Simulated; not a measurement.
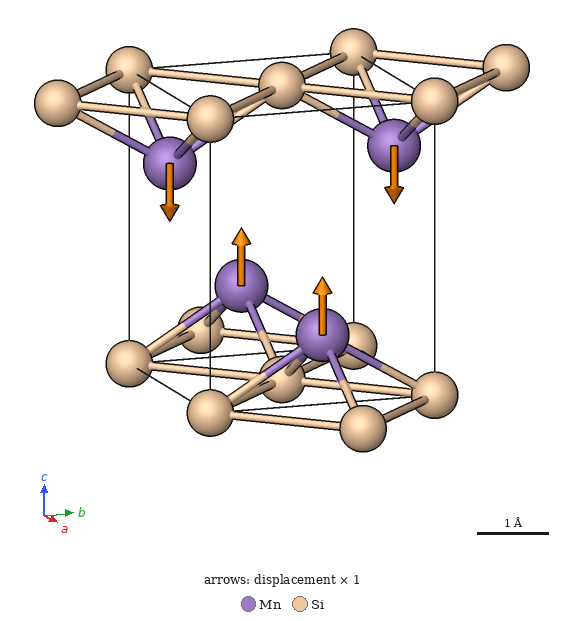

A relaxation of crystalline MnSi (built on the litharge_129 type) (coarse preliminary run). The starting structure is drawn; orange arrows show the displacements (the part carried along by the change of the cell is left out), at their true length.

A ball-and-stick model of the cell of the calculation, seen slightly off an axis.

Case: litharge type (P4/nmm, No. 129).

All numbers below come from an electronic-structure code, DFT PBE, scalar-relativistic, plane waves, PAW. Set-up: plane-wave cutoff 420 eV; k-point mesh 6 × 6 × 4; occupations gaussian; smearing width 0.1 eV; collinear spin; cell and atoms relaxed; force threshold 0.04 eV/Å; at most 70 steps.

What happened in the run?

Answer. The energy falls by 10.798 eV per cell of the calculation in 13 accepted moves (15 points after the start). The largest force component goes from 12 to 0.0023 eV/Å. Pressure: 96.64 GPa at the start and 0.11 GPa at the end. The SCF was repeated twice at an unchanged geometry on a basis and grid sized afresh for the cell, which shifted the energy by 13.2 meV per cell of the calculation at most. The largest moves relative to the cell, 0.86 Å, are those of Mn atoms. Si stays in place. The volume changes by −5.1 %, with a = b 3.369 → 3.767 Å (+11.8 %), c 4.257 → 3.231 Å (−24.1 %). Among the contacts that change: Mn–Si 3.666 → 2.482 Å, Mn–Mn 3.280 → 2.664 Å, Mn–Si 1.959 → 2.481 Å, Si–Si 2.382 → 2.664 Å. New bonds form: Mn–Mn (3.28 → 2.66 Å), Mn–Si (3.67 → 2.48 Å). Bond angles that change, for instance: Si–Mn–Si 118.6° → 98.8°, Si–Mn–Si 74.9° → 64.9°. The space group (tolerance 0.01 Å) goes from P4/nmm (No. 129) to P4/mmm (No. 123).

Cost: the PBE cell relaxation behind this (4 atoms in its input) took 52 s of wall time on one thread of Intel Xeon 6975P-C (Granite Rapids), with a peak memory of 0.4 GiB. Launch command: `dft run input.yaml --threads 1 --pin off --max-ram 2560MiB --backend cpu --events-out ev --progress --plain --runs-dir out`. The host was shared, and the program was a development build.
